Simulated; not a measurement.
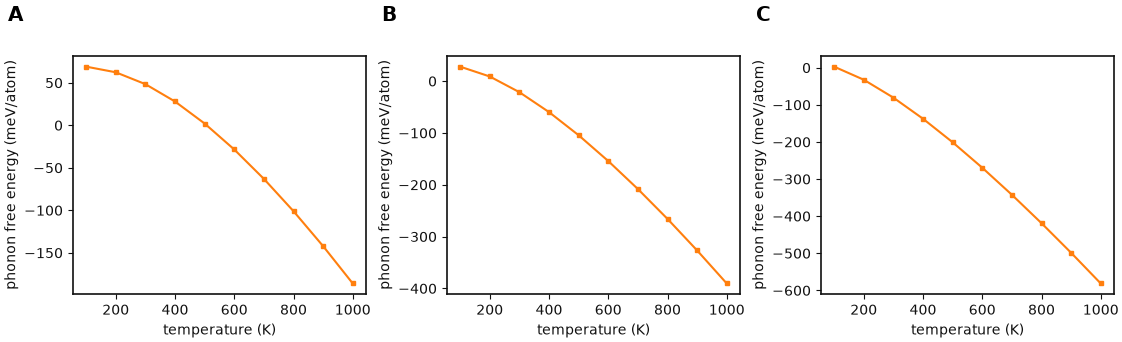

Each panel shows the phonon free energy against temperature for one of these solids: LaS, Fm-3m (No. 225), 24.5 Å³/atom; SrCd, Pm-3m (No. 221), 31.3 Å³/atom; ZrC, Fm-3m (No. 225), 12.7 Å³/atom.

Computed with an electronic-structure code: plane-wave density functional theory, PAW datasets, Gaussian smearing 0.15 eV: harmonic lattice thermodynamics at fixed volume from displacements in the supercell given; kB is Boltzmann's constant. Level: PBEsol, no spin polarisation.

**Match the panels to the solids.**

A is ZrC (phonon free energy from −186 meV/atom to 69 meV/atom); B is LaS (phonon free energy from −390 meV/atom to 28 meV/atom); C is SrCd (phonon free energy from −581 meV/atom to 3 meV/atom).

For LaS, limits of the calculation: a metal or a gap under 0.1 eV, low and unstable modes depend on mesh and smearing.

For SrCd, limits of the calculation: a metal or a gap under 0.1 eV, low and unstable modes depend on mesh and smearing.

For ZrC, limits of the calculation: a metal or a gap under 0.1 eV, low and unstable modes depend on mesh and smearing.

Run times: 3 timed runs behind this (PBEsol phonon) needed 41 s to 3.1 min of wall time each, on 4 threads of various Arm Neoverse and Intel Xeon processors. The hosts were shared, so the times are rough. The program was a development build.
